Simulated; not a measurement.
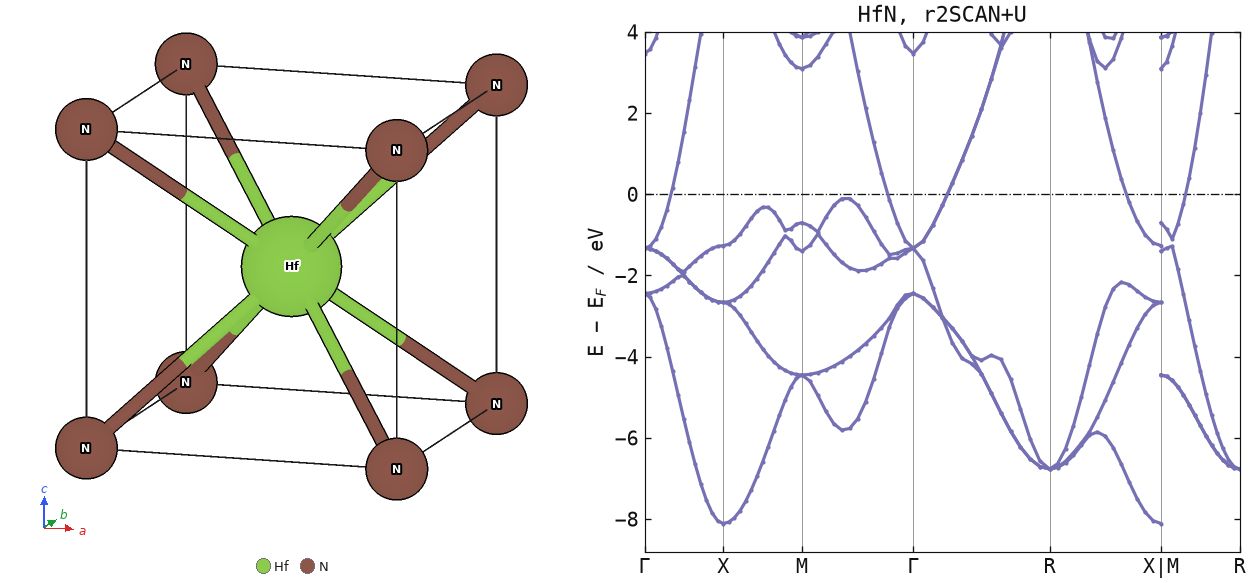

Band structure, beside the structure. Energies are counted from the Fermi level.

System: CsCl-type HfN, space group Pm-3m, 2 atoms in the cell.

```cif
data_structure
_symmetry_space_group_name_H-M 'Pm-3m'
_symmetry_Int_Tables_number 221
_cell_length_a 2.8250
_cell_length_b 2.8250
_cell_length_c 2.8250
_cell_angle_alpha 90.000
_cell_angle_beta 90.000
_cell_angle_gamma 90.000
_cell_volume 22.55
loop_
_atom_site_label
_atom_site_type_symbol
_atom_site_symmetry_multiplicity
_atom_site_Wyckoff_symbol
_atom_site_fract_x
_atom_site_fract_y
_atom_site_fract_z
_atom_site_occupancy
Hf1 Hf 1 b 0.50000 0.50000 0.50000 1
N1 N 1 a 0.00000 0.00000 0.00000 1
```

Computed with an electronic-structure code: r2SCAN, Hf d U = 4 eV, built-in PAW, no spin polarisation, no spin-orbit coupling, 9×9×9 k mesh, 500 eV cutoff, Fermi-Dirac smearing of 0.05 eV.

**Metal, semiconductor or insulator?**

A metal: 2 bands cross the Fermi level along this path.

**Which levels at Γ lie nearest to the Fermi level?**

At Γ the nearest levels lie 1.33 eV below and 3.46 eV above the Fermi level.

Spin-orbit coupling is left out, which matters for Hf. The PAW data sets were made with another functional. The usual form of HfN is rocksalt.

Time and hardware: the r2SCAN+U band structure behind this (2 atoms in its input) needed 4.4 s of wall time on 2 threads of Intel Xeon at 2.7 GHz, with a peak memory of 0.4 GiB. Launch command: `dft run input.yaml --threads 2 --pin off --max-ram 5632MiB --backend cpu --events-out ev --progress --plain --runs-dir out`. The host was shared with other jobs. The program was a development build.
